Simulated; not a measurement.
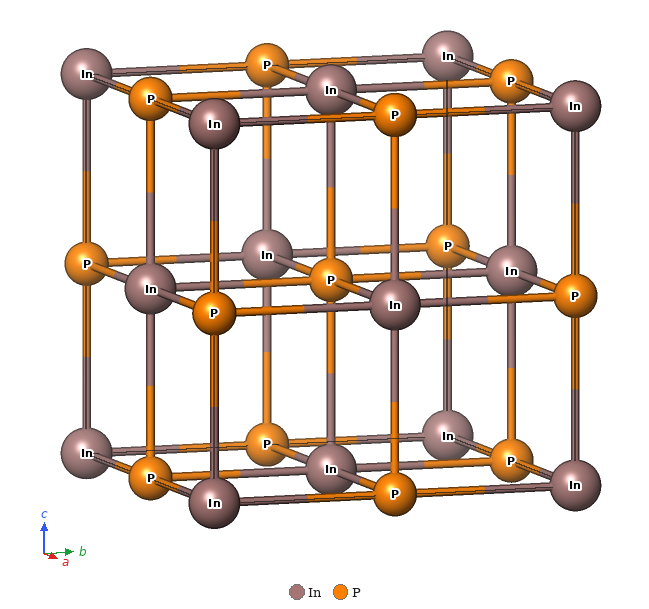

A ball-and-stick picture of a crystal structure, seen slightly off an axis. The wireframe shows the conventional unit cell.

Sticks mark In–P up to 3.24 Å (cut-off distances).

Find the formula by counting the atoms in the cell.

Answer. InP. The cell holds 4 In, 4 P, counting shared atoms by their share.

What space-group symmetry does the structure have?

Answer. Fm-3m (No. 225), with In on 4a and P on 4b.

What kind of network do the bonds form?

Answer. The bonds build a three-dimensional framework.

The structure was taken from a structure as deposited in the Crystallography Open Database. Earlier steps of the study may have refined or changed the cell and positions. It went into a calculation with the program.

Timing: the run behind this (16 atoms in its input) took 47 s of wall time on one thread of Arm Neoverse V2. The host was shared with other jobs. The program was a development build.
